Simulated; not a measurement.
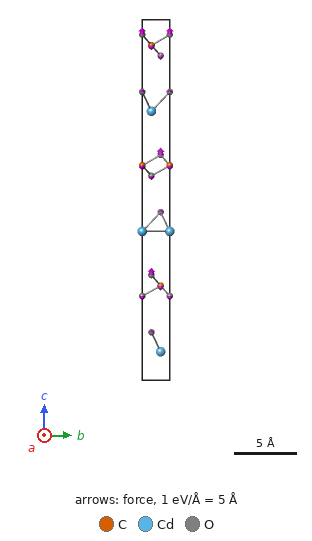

Starting geometry of solid CdCO$_{3}$ (built on the BiSbTe3-160 type type) with the computed forces as purple arrows. Style: ball-and-stick. Shown: the conventional cell (3 times the calculation's cell), along the a axis. Lengths and directions refer to the drawn axes.

Theory: DFT, r2SCAN+rVV10, plane waves, PAW. Settings: plane-wave cutoff 500 eV; k-point mesh 10 × 10 × 10; occupations fermi dirac; smearing width 0.03 eV; no spin polarisation; cell and atoms relaxed; force threshold 0.01 eV/Å; at most 120 steps.

Question: Is this structure relaxed? If not, where do the atoms go?

Answer: It isn't relaxed: the largest force vector, on an O atom, is 0.12 eV/Å. The final displacements follow the starting forces only in part (cosine between the two patterns 0.82). After 6 accepted moves (8 points after the start) the energy has fallen by 8.0 meV per atom. Largest force component: 0.12 eV/Å at the start, 0.0015 eV/Å at the end. Pressure: 0.06 GPa at the start and 0.01 GPa at the end. The line search rejected the trial step at point 4 of the run, counted from 0. At 1 point the geometry stayed and the basis and grid were re-selected for the new cell (energy shift of 0.5 meV per atom at most each time). The largest move relative to the cell is that of an O atom, 0.086 Å along −c. By element the largest moves are O 0.086 Å, C 0.030 Å, Cd 0.012 Å. The drawn cell changes as follows: a = b 2.582 → 2.601 Å (+0.8 %), c 29.299 → 26.929 Å (−8.1 %); the volume changes by −6.7 %. Among the contacts that change: Cd–O 2.168 → 2.148 Å, Cd–Cd 2.582 → 2.601 Å, C–O 1.727 → 1.742 Å, C–O 1.707 → 1.712 Å. The space group stays R3m (No. 160). Cost: 4.3 min on 2 threads of Arm Neoverse V2 (shared host), peak memory 0.72 GiB.
